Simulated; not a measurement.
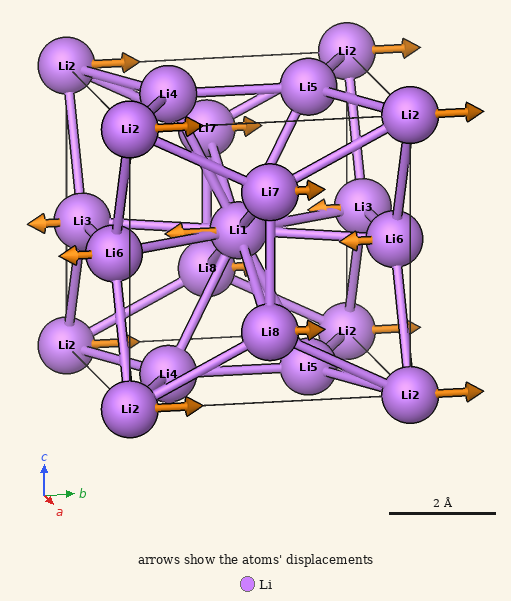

One vibrational mode of crystalline Li (a generated structure) at the zone centre. Displacements are drawn as orange arrows; their common scale and sign are arbitrary. A ball-and-stick model of the cell of the calculation, seen slightly off an axis.

Level of theory: DFT PBE, scalar-relativistic, plane waves, PAW.

Input file:
```yaml
crystal:
  lattice:
    - [5.4593371749, 0.0, 0.0]
    - [0.0, 5.4593371749, 0.0]
    - [0.0, 0.0, 5.4593371749]
  atoms:
    - { symbol: Li, position: [0.5, 0.5, 0.5] }
    - { symbol: Li, position: [0.0, 0.0, 0.0] }
    - { symbol: Li, position: [0.25, 0.0, 0.5] }
    - { symbol: Li, position: [0.5, 0.25, 0.0] }
    - { symbol: Li, position: [0.5, 0.75, 0.0] }
    - { symbol: Li, position: [0.75, 0.0, 0.5] }
    - { symbol: Li, position: [0.0, 0.5, 0.75] }
    - { symbol: Li, position: [0.0, 0.5, 0.25] }
basis:
  ecutwfc: 420
kpoints:
  mp_grid: { grid: [8, 8, 8] }
hamiltonian:
  xc: pbe
scf:
  occupations: { method: fermi_dirac, width: 0.15 }
output:
  eigenvalues: true
phonons:
  method: dfpt
  eigenvectors: true
```

Command:
```bash
dft run input.yaml --threads 4 --pin off --max-ram 8192MiB --backend cpu --events-out ev --progress --plain --runs-dir out
```

The frequencies depend somewhat on the k-mesh and the smearing.

**Describe the mode and give its frequency.**

This is the T₂u mode (triply degenerate; one member of the set is drawn) at 142 cm⁻¹, optical level 2 of 8, counted from below, silent by symmetry (neither infrared- nor Raman-active). All motion is along b; atoms of one kind move against one another, with no net shift of any sublattice.

Timing: the PBE phonon run behind this took 37 s of wall time on 4 threads of Arm Neoverse V1, with a peak memory of 1.6 GiB. The host was shared, so the time is rough. The program was a development build.
